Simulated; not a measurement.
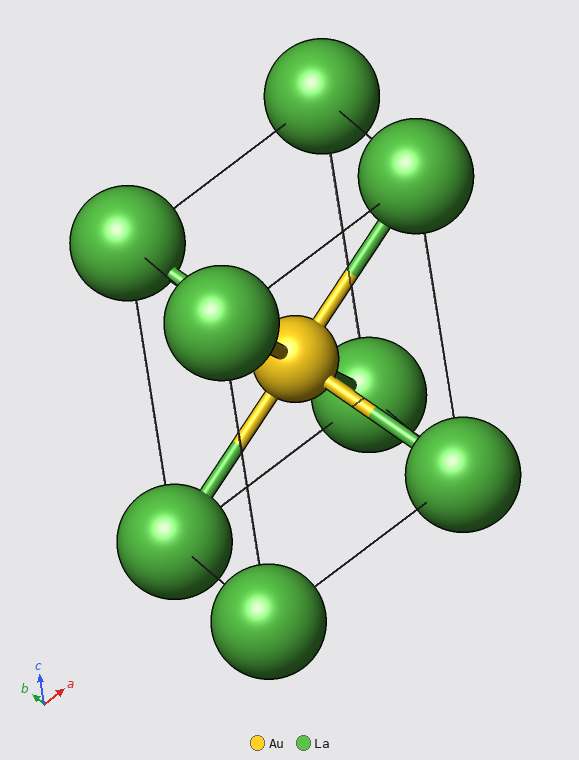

Crystal structure, ball-and-stick style, seen slightly off an axis. The simulation cell is outlined; an atom on or near a face, edge or corner is repeated at each equivalent position.

```
CELL_PARAMETERS angstrom
0.00000 2.85343 2.85343
2.85343 0.00000 2.85343
2.85343 2.85343 0.00000
ATOMIC_POSITIONS crystal
Au 0.50000 0.50000 0.50000
La 0.00000 0.00000 0.00000
```

Theory: DFT, PAW plane waves, PBE. Numerical settings: an energy cutoff of 420 eV, a 10×10×10 sampling of the Brillouin zone, Fermi-Dirac smearing of 0.1 eV, no spin polarisation. The pressure of the cell is 27 GPa.

What does a Bader analysis give?

La +1.31 e; Au -1.31 e.

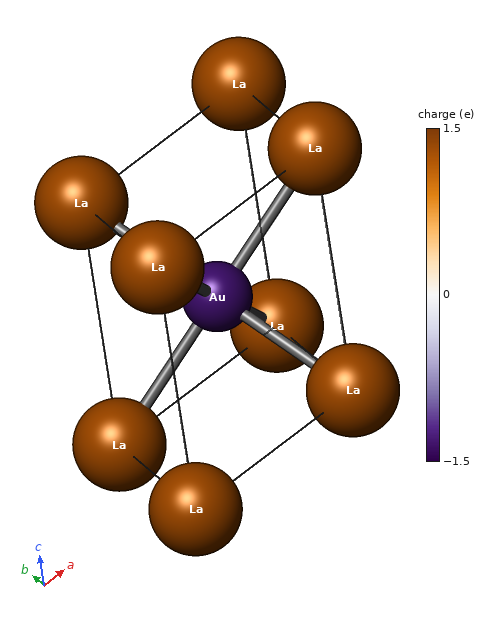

The atoms coloured by those charges.

The model is a generated cell, made by putting these elements into a known structure type (the compound may or may not exist in this form); its atoms and cell weren't optimised. The program was used for an electronic-structure calculation on it.

At this level of theory the cell isn't at rest (compressed, at 27 GPa), so its distances can differ from those at equilibrium, the more so the softer the solid.

The run behind this (2 atoms in its input) took 14 s (wall time) on one thread (processor not recorded). The program was a development build.
